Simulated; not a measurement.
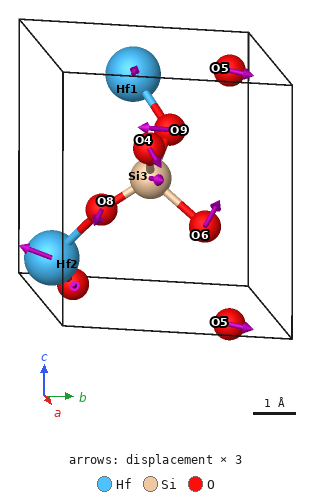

This is a relaxation of crystalline Hf$_{2}$SiO$_{6}$ (a generated structure, set up in P1) (coarse preliminary run). The starting structure is drawn; purple arrows show the displacements (the part carried along by the change of the cell is left out), 3 times their true length.

A ball-and-stick model of the reduced cell, seen slightly off an axis. Lengths and directions refer to the drawn axes.

Level of theory: DFT PBE, scalar-relativistic, plane waves, PAW.

The input:
```yaml
crystal:
  lattice:
    - [-4.9928300741, 2.9639945605, -0.0568839538]
    - [-5.0261495245, -3.0186378905, -0.0879060694]
    - [-0.0035824495, 0.0328297656, 6.3525337325]
  atoms:
    - { symbol: Hf, position: [0.9846150361, 0.5057588168, 0.812401031] }
    - { symbol: Hf, position: [0.5169289965, -0.0510262057, 0.1625805713] }
    - { symbol: Si, position: [0.5245760941, 0.5170083901, 0.4975266913] }
    - { symbol: O, position: [0.2444513974, 0.5773062879, 0.6706021455] }
    - { symbol: O, position: [0.2054470521, 0.2336847954, 0.0034748803] }
    - { symbol: O, position: [0.5179359313, 0.2809597504, 0.3208586541] }
    - { symbol: O, position: [0.7830532801, 0.8052834909, 1.011219575] }
    - { symbol: O, position: [0.4373133323, 0.7475195945, 0.3799607547] }
    - { symbol: O, position: [0.7856788801, 0.3835050798, 0.6413756967] }
basis:
  ecutwfc: 420
kpoints:
  mp_grid: { grid: [4, 4, 2] }
hamiltonian:
  xc: pbe
scf:
  occupations: { method: gaussian, width: 0.1 }
  lower_state_search: "off"
output:
  forces: true
  stress: true
  eigenvalues: true
relax:
  adjacent_minimum: "off"
  f_tol: 0.025
  max_steps: 60
  cell: { stress_tol: 0.25 }
```

Run as
```bash
dft run input.yaml --threads 1 --pin off --max-ram 2560MiB --backend cpu --events-out ev --progress --plain --runs-dir out
```

### Describe the change and its energy.

The largest moves relative to the cell, 0.29 Å, are those of Hf2 and O6. Hf2 goes along [1 −3 1]. Largest moves by element: Hf 0.29 Å, O 0.29 Å, Si 0.20 Å. The drawn cell changes as follows: a 5.807 → 5.741 Å (−1.1 %), b 5.864 → 5.752 Å (−1.9 %), c 6.353 → 6.410 Å (+0.9 %), α 89.0° → 89.9°, β 89.6° → 90.1°, γ 61.7° → 63.0°; the volume changes by −1.0 %. Near-neighbour distances that change, for instance: Hf2–O7 1.667 → 1.949 Å, Hf2–O6 2.178 → 1.953 Å, Si3–O4 1.856 → 1.636 Å, Si3–O8 1.422 → 1.637 Å. Among the angles between lasting bonds that change: O5–Hf2–O6 82.6° → 107.6°, Hf1–O9–Si3 135.8° → 159.1°, O8–Si3–O9 126.5° → 109.5°. The space group, which depends on the tolerance, stays P1 (No. 1). The energy falls by 492 meV per atom in 5 accepted moves (6 points after the start). The largest force component goes from 13 to 0.0057 eV/Å. The pressure goes from 4.13 to −0.11 GPa. At 1 point the geometry stayed and the basis and grid were re-selected for the new cell (energy shift of 0.2 meV per atom at most each time). Cost: 2.1 min on 1 thread of Intel(R) Xeon(R) Processor @ 2.70GHz, on a shared host, peak memory 0.52 GiB.
